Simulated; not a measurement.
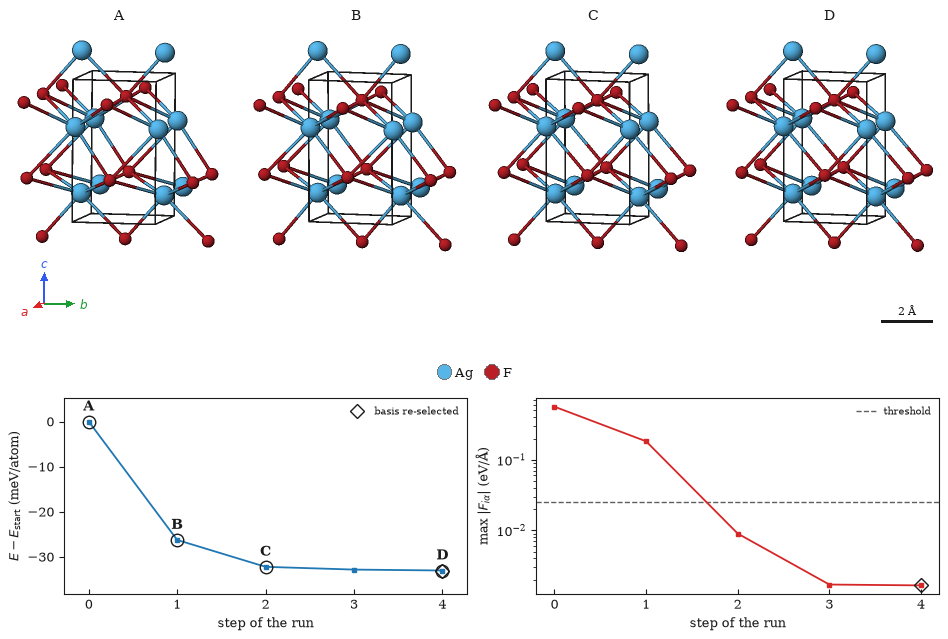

Frames of a relaxation of solid AgF (a generated structure, set up in P1) (coarse preliminary run), marked on the history of the run. Style: ball-and-stick. Shown: the cell of the calculation, slightly off an axis.

These are results of an electronic-structure code, DFT PBE, scalar-relativistic, plane waves, PAW, not measurements.

Input file:
```yaml
crystal:
  lattice:
    - [-3.2554597567, 0.0483660175, 0.0865032593]
    - [0.0887793636, 0.0129168915, -3.3178499783]
    - [0.0837723998, -5.627027489, 0.0217991261]
  atoms:
    - { symbol: Ag, position: [1.008082758, 0.0342982082, 0.6675273859] }
    - { symbol: Ag, position: [0.4985440392, -0.010474675, 0.1733256103] }
    - { symbol: F, position: [0.4715061427, 0.5196096654, 0.8587711414] }
    - { symbol: F, position: [0.0218670601, 0.4565668015, 0.3003758624] }
basis:
  ecutwfc: 420
kpoints:
  mp_grid: { grid: [6, 6, 4] }
hamiltonian:
  xc: pbe
scf:
  occupations: { method: gaussian, width: 0.2 }
  lower_state_search: "off"
output:
  forces: true
  stress: true
  eigenvalues: true
relax:
  adjacent_minimum: "off"
  f_tol: 0.025
  max_steps: 60
  cell: { stress_tol: 0.25 }
```

Run as
```bash
dft run input.yaml --threads 1 --pin off --max-ram 2048MiB --backend cpu --events-out ev --progress --plain --runs-dir out
```

Question: What happens along the run?

Answer: The largest move relative to the cell is that of F4, 0.24 Å along [−1 3 2]. By element the largest moves are F 0.24 Å, Ag 0.12 Å. Cell: a 3.257 → 3.260 Å (+0.1 %), b 3.319 → 3.327 Å (+0.2 %), c 5.628 → 5.621 Å (−0.1 %), α 90.4° → 91.0°, β 91.7° → 90.8°, γ 93.1° → 92.3°. Volume +0.3 %. Among the contacts that change: Ag1–F4 2.811 → 2.489 Å, Ag1–F3 2.637 → 2.470 Å, Ag2–F4 2.373 → 2.535 Å, Ag1–F3 (another image) 2.682 → 2.535 Å. Among the angles between lasting bonds that change: F4–Ag2–F4 144.4° → 135.5°, Ag2–F4–Ag2 144.4° → 135.5°, F3–Ag1–F4 89.1° → 80.7°. The space group stays P1 (No. 1). After 3 accepted moves (4 points after the start) the energy has fallen by 33.0 meV per atom. The largest force component goes from 0.57 to 0.0017 eV/Å. The pressure goes from 1.63 to 0.04 GPa. The SCF was repeated once at an unchanged geometry on a basis and grid sized afresh for the cell, which shifted the energy by 0.2 meV per atom at most. Cost: 54 s on 1 thread of Arm Neoverse V2, with other jobs on the host, peak memory 0.38 GiB. Energy changes below include the shifts from bases selected anew. From step 0 to 1: F4 moves most (0.13 Å), volume −0.1 %, energy −26.2 meV per atom. From step 1 to 2: F4 moves most (0.11 Å), volume +1.2 %, energy −6.0 meV per atom. From step 2 to 4: volume −0.7 %, energy −0.8 meV per atom.
